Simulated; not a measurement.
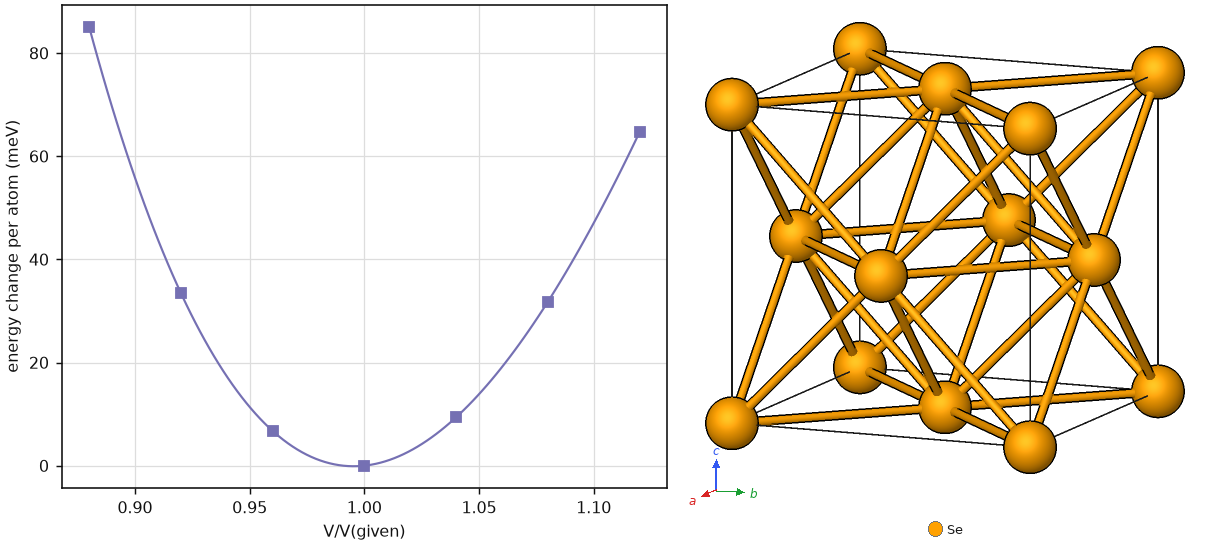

The figure shows the energy change per atom against V/V(given) for Se, space group Fm-3m (No. 225). The conventional cell is drawn beside the plot.

Structure:
```
CELL_PARAMETERS angstrom
0.00000 2.11701 2.11701
2.11701 0.00000 2.11701
2.11701 2.11701 0.00000
ATOMIC_POSITIONS crystal
Se 0.00000 0.00000 0.00000
```

How it was computed, with an electronic-structure code: plane-wave DFT, scalar-relativistic PAW made under PBE with cores redone for the functional, no dispersion; the given relaxed cell is scaled uniformly, energy at zero smearing counts from the unscaled cell, pressure at the given Fermi-Dirac smearing is positive in compression. Level: LDA, no spin polarisation.

- wave cutoff: 420 eV
- smearing width: 0.1 eV
- k mesh: 14×14×14

V(given) is 18.98 Å³/atom.

This calculation gives: equilibrium volume 18.89 Å³/atom and bulk modulus 86.5 GPa.

Now the level changes from LDA to RPBE, each curve being scaled from that level's own relaxed cell. How do these quantities change?

The equilibrium volume rises from 18.89 to 20.95 Å³/atom (+11 %) and the bulk modulus falls from 86.5 to 61.1 GPa (−29 %). As usual, the local density approximation binds more tightly than this gradient-corrected functional.

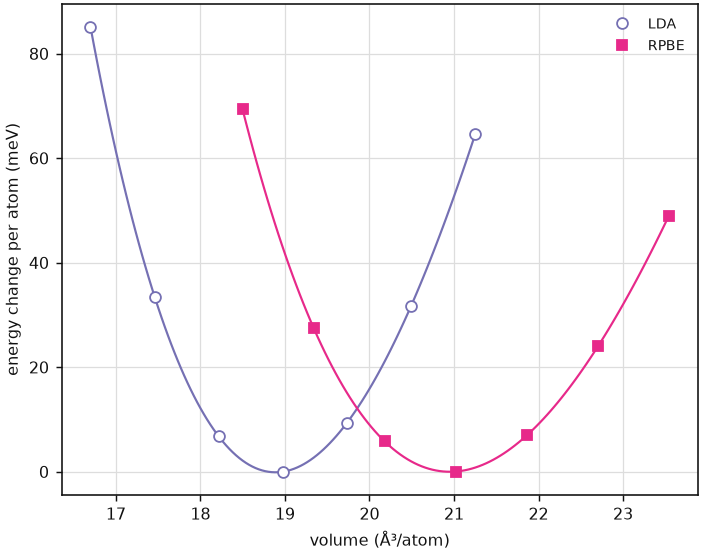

The two results together.

V0 and the bulk modulus come from third-order Birch–Murnaghan fits.

Run times: 14 timed runs behind this took 0.57 to 1.9 s of wall time each (median 1.2 s), on 2 threads of Arm Neoverse V2 (where recorded). Some hosts were shared, so the times are rough. The program was a development build.
